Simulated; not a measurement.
Run report: Ni, geometry relaxation (part 2 of 2)

Continued. System: Ni (Im-3m, 1 atom in the cell). Method: DFT, PBE, PAW with the program's default frozen-core files, scalar-relativistic, spin-polarised; cutoff 420 eV, 24×24×24 k-mesh, Fermi–Dirac smearing of 0.08 eV, collinear spins. The structure was built on a prototype by a generator; it need not be a known phase. Its volume is 0.49 times that of the source entry. It belongs to a series of runs on one base structure; here: bcc relaxed under pressure, PAW files.

Geometry of the input (Å; fractional positions):
```
-1.1036  1.1036  1.1036
1.1036  -1.1036  1.1036
1.1036  1.1036  -1.1036
Ni 0.0000  0.0000  0.0000
```

Log, continued:
```
SCF iter   1: F=—  HF=-5833.046679 eV  |F-HF|=—  |Δ(HF+E_count)|=         —  Δρ=9.10e-5 (↑6.03e-5 ↓9.10e-5)  dr2=2.87e-7  dr2_m=9.90e-8  M=0.000 μB ∫|m|=0.000 μB  β_m=0.30  ethr=1.17e-9  ⟨swp⟩=2.2  Hψ=70854  notcnv=0
preconditioner: auto → none  [metal: Δε(μ)=0.004 eV  Ē_g=28.104 eV  σ=0.080 eV  W_gap=0.01  n_scr=0 (ndim 8)  ℏωp=50.6 eV  f_vac=0.000  D(μ)=0.78/eV (n_scr^D=12)]
iter 2 did not close the SCF: its close was put off for a magnetic moment that had not settled (scf_convergence_deferred on its scf_iter line)
SCF iter   2: F=-5833.046679 eV  HF=-5833.046678 eV  |F-HF|=6.83e-8  |Δ(HF+E_count)|=   3.78e-8  Δρ=3.49e-5 (↑3.49e-5 ↓3.47e-5)  dr2=7.44e-9  dr2_m=5.06e-8  M=0.000 μB ∫|m|=0.000 μB  β_m=0.35  ethr=5.56e-10  ⟨swp⟩=6.3  Hψ=68508  notcnv=0
iter 3 did not close the SCF: its close was put off for a magnetic moment that had not settled (scf_convergence_deferred on its scf_iter line)
SCF iter   3: F=-5833.046679 eV  HF=-5833.046679 eV  |F-HF|=2.71e-8  |Δ(HF+E_count)|=   4.86e-8  Δρ=2.27e-5 (↑1.95e-5 ↓2.27e-5)  dr2=4.03e-9  dr2_m=1.78e-8  M=0.000 μB ∫|m|=0.000 μB  β_m=0.56  ethr=4.13e-11  ⟨swp⟩=5.4  Hψ=61477  notcnv=0
iter 4 did not close the SCF: its close was put off for a magnetic moment that had not settled (scf_convergence_deferred on its scf_iter line)
SCF iter   4: F=-5833.046679 eV  HF=-5833.046679 eV  |F-HF|=4.92e-10  |Δ(HF+E_count)|=   3.10e-8  Δρ=3.37e-6 (↑3.12e-6 ↓3.37e-6)  dr2=1.12e-9  dr2_m=2.10e-11  M=0.000 μB ∫|m|=0.000 μB  β_m=0.73  ethr=2.24e-11  ⟨swp⟩=5.1  Hψ=62802  notcnv=0
SCF iter   5: F=-5833.046679 eV  HF=-5833.046679 eV  |F-HF|=2.73e-12  |Δ(HF+E_count)|=  3.11e-10  Δρ=5.31e-7 (↑5.31e-7 ↓3.84e-7)  dr2=5.24e-13  dr2_m=1.03e-11  M=0.000 μB ∫|m|=0.000 μB  ethr=6.24e-12  ⟨swp⟩=4.8  Hψ=52816  notcnv=0
the starting moments were not kept: the SCF closed with an absolute magnetisation of 2.3e-6 μB, where they sum to 1 μB in size (1 site). That is at most 0.1 of that sum. Measured as dr2_m measures the in/out step, that magnetisation stands 1.8e-11 eV from none, at or under the dr2_threshold of 1.0e-7 eV: it is no larger than a step whose dr2_m would equal this threshold.
SCF 3 converged in 5 iterations: F = -5833.046679 eV  dr2 = 5.24e-13
relax step   3: F+E_penalty+E_count = -5833.04667856 eV  Δ(F+E_penalty+E_count) = +9.077e-3 eV  max|allowed force component| = 0.000e0 eV/Å  Δτ_max = 0.0000 Å  P = +739.998 GPa  Ω = 5.387 Å³  energy of the carried Pulay correction = -6.817e-5 eV  (5 SCF iters, accepted)
Initial wavefunctions: pseudopotential atomic-orbital guess (no wavefunctions were taken with the density)
iter 1 solved again at ethr=5.06e-8 eV; its pass at ethr=3.10e-3 eV (dr2=9.11e-6 eV) is discarded
SCF iter   1: F=—  HF=-5833.046739 eV  |F-HF|=—  |Δ(HF+E_count)|=         —  Δρ=5.93e-6 (↑5.93e-6 ↓5.28e-6)  dr2=1.08e-9  dr2_m=1.04e-11  M=0.000 μB ∫|m|=0.000 μB  β_m=0.30  ethr=5.06e-8  ⟨swp⟩=3.3  Hψ=89185  notcnv=0
eigensolver tolerance schedule: the retry pair's looser diagonalisation over-reported the residual by 8454.81 of it (diagonalisation noise at 0.16 of the residual, at the tolerance the schedule requests for it); recorded, not acted on — ethr = c·dr2/N_el stays at c = 1.0e-1
SCF iter   2: F=—  HF=-5833.046739 eV  |F-HF|=—  |Δ(HF+E_count)|=   3.47e-7  Δρ=3.85e-6 (↑3.85e-6 ↓3.35e-6)  dr2=3.62e-10  dr2_m=7.95e-12  M=0.000 μB ∫|m|=0.000 μB  β_m=0.57  ethr=3.04e-12  ⟨swp⟩=6.2  Hψ=75349  notcnv=0
SCF iter   3: F=-5833.046739 eV  HF=-5833.046739 eV  |F-HF|=4.91e-11  |Δ(HF+E_count)|=  5.51e-10  Δρ=1.42e-6 (↑1.42e-6 ↓9.94e-7)  dr2=1.06e-10  dr2_m=2.86e-12  M=0.000 μB ∫|m|=0.000 μB  ethr=2.01e-12  ⟨swp⟩=4.6  Hψ=51411  notcnv=0
the starting moments were not kept: the SCF closed with an absolute magnetisation of 1.1e-6 μB, where they sum to 1 μB in size (1 site). That is at most 0.1 of that sum. Measured as dr2_m measures the in/out step, that magnetisation stands 4.2e-12 eV from none, at or under the dr2_threshold of 5.5e-10 eV: it is no larger than a step whose dr2_m would equal this threshold.
SCF 4 converged in 3 iterations: F = -5833.046739 eV  dr2 = 1.06e-10
relax step   4: F+E_penalty+E_count = -5833.04673935 eV  Δ(F+E_penalty+E_count) = -6.079e-5 eV  max|allowed force component| = 0.000e0 eV/Å  Δτ_max = 0.0000 Å  P = +739.993 GPa  Ω = 5.387 Å³  stress off target by 6.72e-3 GPa  SCF on the basis re-selected at this cell (its energy is not comparable with the rows above)  (3 SCF iters)
```

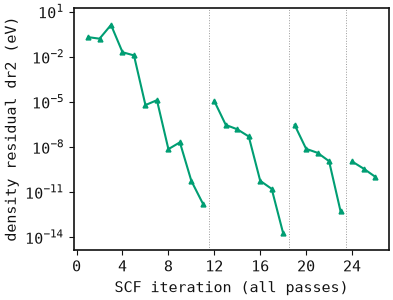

Convergence of the self-consistent field: density residual dr2 against the SCF iteration. The dotted lines part the SCF passes of the relaxation: geometry steps, rejected trials and re-solves on a re-selected basis. The passes take 11, 7, 5 and 3 iterations.

```
basis re-selected at this cell: Δ(F+E_penalty+E_count) = -6.079e-5 eV, ΔP = -0.005 GPa vs the last step (what re-selecting the basis moved, of the pressure what is left beyond the Pulay correction that the steps carried, after the strain that the cell walked since its last selection, with what the two solves' SCF thresholds leave and, on support functions, any second-order correction that the steps lacked; it is no measure of the basis error at this ecutwfc). This SCF's stress stands 6.72e-3 GPa from its target on what of the cell is left free (relax.cell.stress_tol is 3.70e-1 GPa) and its largest allowed force component is 0.00e0 eV/Å (relax.f_tol is 5.00e-3 eV/Å): within both
SCF converged after 3 iterations
Magnetization: 0.0000 μB (9.0000 up, 9.0000 down)
Absolute magnetization: 0.0000 μB (∫|ρ↑−ρ↓|, with the PAW one-centre terms)
Spin contamination: 0.0000 ħ² per cell (⟨S²⟩ above its minimum at these occupations)
Per-site moments (μB) at R_I (Å): [(1.102209186107692e-6, 0.788995948659015)]
Free energy (F): -5833.046739 eV
Harris-Foulkes:  -5833.046739 eV  (|F-HF|=4.91e-11)
Internal energy: -5833.030701 eV  (E = F + TS)
E sigma→0 (E₀):  -5833.038720 eV
Entropy (-TS):   -0.016038 eV (-16.038 meV/atom)
Fermi energy:    41.310461 eV
--- Per-component energies (eV) ---
  E_band       = 87.815350
  E_kinetic    = 307.486394
  E_local      = -2221.642052  (includes V_loc(G=0)·N_el)
  E_nonlocal   = 650.519823
  E_hartree    = 1001.929349
  E_xc         = -92.791044
  E_vxc        = -120.179993  (∫ρ·V_xc dr)
  E_paw        = -1634.771125  (= ΣΔE_a)
  E_vpaw       = -532.228599  (= ΣTr[D̂ρ^β])
  E_aug_tail   = 0.000418  (compensation charges beyond the density's cutoff)
  E_ewald      = -3843.762464
  E_smearing   = -0.016038  (= −TS)
  E_closure    = -0.000000  (closes the sum)
  Σ components = -5833.046739   (vs F -5833.046739, Δ=0.00e0)
--- Forces (eV/Å), atoms counted from 1 ---
  atom   1  Ni     0.00000000     0.00000000     0.00000000
  max |Σ_I F_I| component: 1.40e-31 eV/Å
--- Stress (GPa, compression-positive) ---
      739.993283       0.000000       0.000000
       -0.000000     739.993283       0.000000
        0.000000      -0.000000     739.993283
  P = ⅓ Tr σ = 739.9933 GPa (7399.933 kbar)
--- Band table (eV; the first three rows and the last of 826) ---
  k-point 0 ↑: bands = ["-64.2914", "-23.3435", "-23.3435", "-23.3435", "26.7905", "35.9547", "35.9547", "35.9547", "39.4734", "39.4734", "73.8773", "73.8773", "73.8773", "85.2646"]
  k-point 1 ↑: bands = ["-64.2814", "-23.3855", "-23.3558", "-23.3440", "26.9195", "35.9034", "35.9499", "36.0476", "39.4132", "39.4778", "73.5677", "73.8413", "73.9617", "85.0531"]
  k-point 2 ↑: bands = ["-64.2521", "-23.5073", "-23.3919", "-23.3455", "27.2978", "35.7542", "35.9282", "36.3222", "39.2556", "39.4918", "72.7169", "73.6851", "74.1993", "84.6087"]
  k-point 412 ↓: bands = ["-63.3104", "-24.8770", "-24.8770", "-24.8770", "29.9910", "29.9910", "41.7779", "41.7779", "41.7779", "57.1615", "57.1615", "57.1615", "65.9931", "65.9931"]
--- Relaxed structure (3 steps of the walk, 3 accepted, 1 SCFs on fresh bases) ---
  F+E_penalty+E_count = -5833.04673935 eV   max|allowed force component| = 0.000e0 eV/Å   (the final SCF, on the basis selected at the relaxed cell)
  cell:  # Å, volume = 5.3868 Å³
    - [-1.1043079353886216, 1.1043079353886216, 1.1043079353886216]
    - [1.1043079353886216, -1.1043079353886216, 1.1043079353886216]
    - [1.1043079353886216, 1.1043079353886216, -1.1043079353886216]
  atoms:
    - { symbol: Ni, position: [0.0, 0.0, 0.0] }
```

File v_z.tsv:
```
# z_ang	v_es[eV]	v_tot_up[eV]	v_tot_dn[eV]
# format = dft-planar-average/11
# xc	pbe
# density_cutoff_ev	1680
# datasets	Ni=:simpson_from_first_knot:soft
# lattice	-1.104307935	1.104307935	1.104307935
# lattice	1.104307935	-1.104307935	1.104307935
# lattice	1.104307935	1.104307935	-1.104307935
# sites	1
# site	28	0.000000000	0.000000000	0.000000000
0.000000	5.810527e0	-1.223325e1	-1.223325e1
0.127514	6.533659e0	-1.138588e1	-1.138588e1
0.255029	8.639730e0	-8.927403e0	-8.927403e0
0.382543	1.192570e1	-5.121058e0	-5.121058e0
0.510058	1.604198e1	-4.029412e-1	-4.029412e-1
0.637572	2.046258e1	4.614160e0	4.614160e0
0.765087	2.442614e1	9.081188e0	9.081188e0
0.892601	2.681684e1	1.177183e1	1.177183e1
1.020116	2.681684e1	1.177183e1	1.177183e1
1.147630	2.442614e1	9.081188e0	9.081188e0
1.275145	2.046258e1	4.614160e0	4.614160e0
1.402659	1.604198e1	-4.029412e-1	-4.029412e-1
1.530174	1.192570e1	-5.121058e0	-5.121058e0
1.657688	8.639730e0	-8.927403e0	-8.927403e0
1.785203	6.533659e0	-1.138588e1	-1.138588e1
```

Trajectory as extended XYZ (Å, eV, eV/Å), 4 frames, from step=1 to step=4:
```
1
Lattice="-1.1036 1.1036 1.1036 1.1036 -1.1036 1.1036 1.1036 1.1036 -1.1036" Properties=species:S:1:pos:R:3:forces:R:3 step=1 energy=-5832.99966 pressure_GPa=745.17
Ni    0.0000    0.0000    0.0000    0.0000   0.0000   0.0000
1
Lattice="-1.1044 1.1044 1.1044 1.1044 -1.1044 1.1044 1.1044 1.1044 -1.1044" Properties=species:S:1:pos:R:3:forces:R:3 step=2 energy=-5833.05576 pressure_GPa=739.00
Ni    0.0000    0.0000    0.0000    0.0000   0.0000   0.0000
1
Lattice="-1.1043 1.1043 1.1043 1.1043 -1.1043 1.1043 1.1043 1.1043 -1.1043" Properties=species:S:1:pos:R:3:forces:R:3 step=3 energy=-5833.04668 pressure_GPa=740.00
Ni    0.0000    0.0000    0.0000    0.0000   0.0000   0.0000
1
Lattice="-1.1043 1.1043 1.1043 1.1043 -1.1043 1.1043 1.1043 1.1043 -1.1043" Properties=species:S:1:pos:R:3:forces:R:3 step=4 energy=-5833.04674 pressure_GPa=739.99
Ni    0.0000    0.0000    0.0000    0.0000   0.0000   0.0000
```

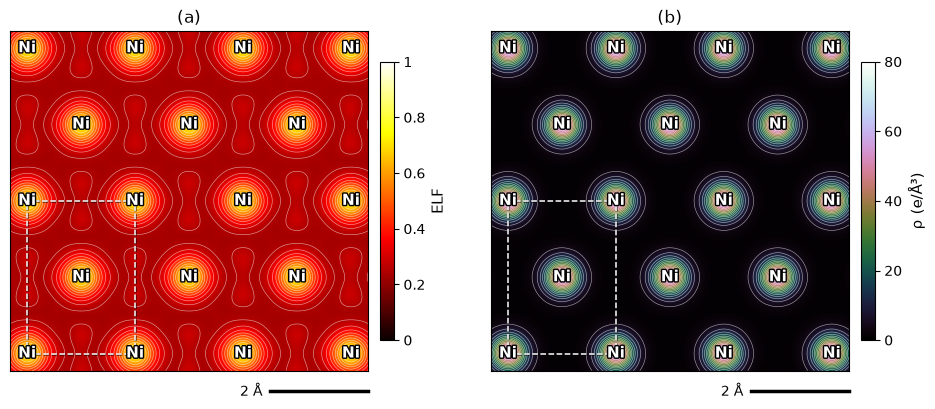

(a) ELF; (b) valence pseudo-density on the (011) plane of the conventional cell. The section cuts through Ni sites. Ni–Ni (1.91 Å): the density is about 1 e/Å³ at the midpoint; the ELF is about 0.25 at the midpoint (no shared electron pair). Away from the nuclei the density in this plane falls to 0.69 e/Å³ at its lowest. The strong features right at Ni lie inside the PAW spheres (semicore, d or f shells) and say nothing about bonding. The plotted fields are those of the smooth pseudo-waves, so they aren't physical inside the PAW spheres.

Key numbers:

| quantity | value |
| --- | --- |
| outcome | converged |
| space group (tolerance 0.01 Å) | Im-3m (229) |
| electrons treated | 18 |
| free energy | −5833.0467 eV |
| Fermi energy | 41.310 eV |
| net moment of the cell | 0.00 μB |
| integrated absolute moment | 0.00 μB |
| pressure | 739.99 GPa |
| final volume | 5.39 Å³ |
| largest force (length of the vector) at the end | under 0.001 eV/Å |
| final cell | a = 1.913 Å, b = 1.913 Å, c = 1.913 Å, α = 109.47°, β = 109.47°, γ = 109.47° |
| wall time | 19 s (CPU time 37 s) |
| peak memory | 0.35 GiB |

Notes:

Warnings of the run: starting moments were lost or changed. The cell was relaxed to the target pressure of the input; what is minimised is then the enthalpy E + pV.

Hardware used: 2 threads of Arm Neoverse V1. The host was shared with other jobs. The program was a development build.
